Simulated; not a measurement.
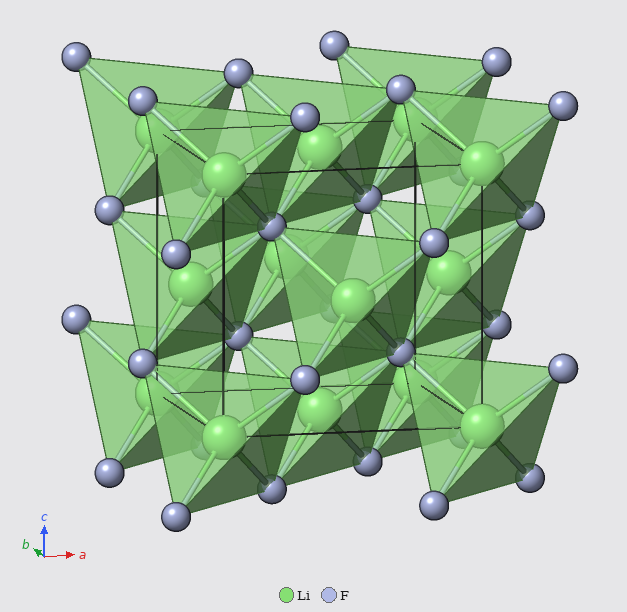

Polyhedral drawing of the structure, looking slightly off an axis. Thin lines show the conventional unit cell, with boundary atoms drawn in all their periodic places. Some atoms of the next cells are drawn as well.

LiF, zinc blende (sphalerite type), space group F-43m (No. 216), a = 4.194 Å, b = 4.194 Å, c = 4.194 Å, α = 90.00°, β = 90.00°, γ = 90.00°. Provenance: a structure type filled with these elements by a generator (whether the compound takes this form wasn't checked). The cell was then strained or its atoms displaced on purpose. A calculation with the program used it as input.

This one geometry was computed with an electronic-structure code (DFT, plane waves, PAW) at three levels of theory: HSE06, r2SCAN and PBE. It was relaxed with r2SCAN and then strained.

### Which level gives the highest pressure at this volume, and what does that say about its equilibrium volume?

Highest: PBE (7.9 GPa), which points to the largest equilibrium volume. Lowest, with the smallest volume: r2SCAN (4.6 GPa). Levels within 0.5 GPa of each other can't be told apart.

### How does the band gap change with the level of theory?

PBE: a gap of 8.32 eV, direct; r2SCAN: a gap of 9.07 eV, direct; HSE06: a gap of 10.53 eV, direct.

### Collect the results in a table.

| level | cutoff (eV) | k-mesh of the run's cell | gap (eV) | pressure (GPa) |
| --- | --- | --- | --- | --- |
| HSE06 | 420 | 8×8×8 | 10.53 | 5.5 |
| r2SCAN | 500 | 10×10×10 | 9.07 | 4.6 |
| PBE | 420 | 10×10×10 | 8.32 | 7.9 |

Gaps are taken on the k-mesh, the band path or extra points of each run.

Wall times with 2 atoms in the input: PBE single point, 0.55 s; r2SCAN single point, 1.1 s; HSE06 single point, 12 s. They ran on 4 threads (processor not recorded). Launch command: `dft run input.yaml --threads 4 --pin off --max-ram 3686MiB --backend cpu --events-out ev --progress --plain --runs-dir out`. Each time covers all that its run computed. The program was a development build.
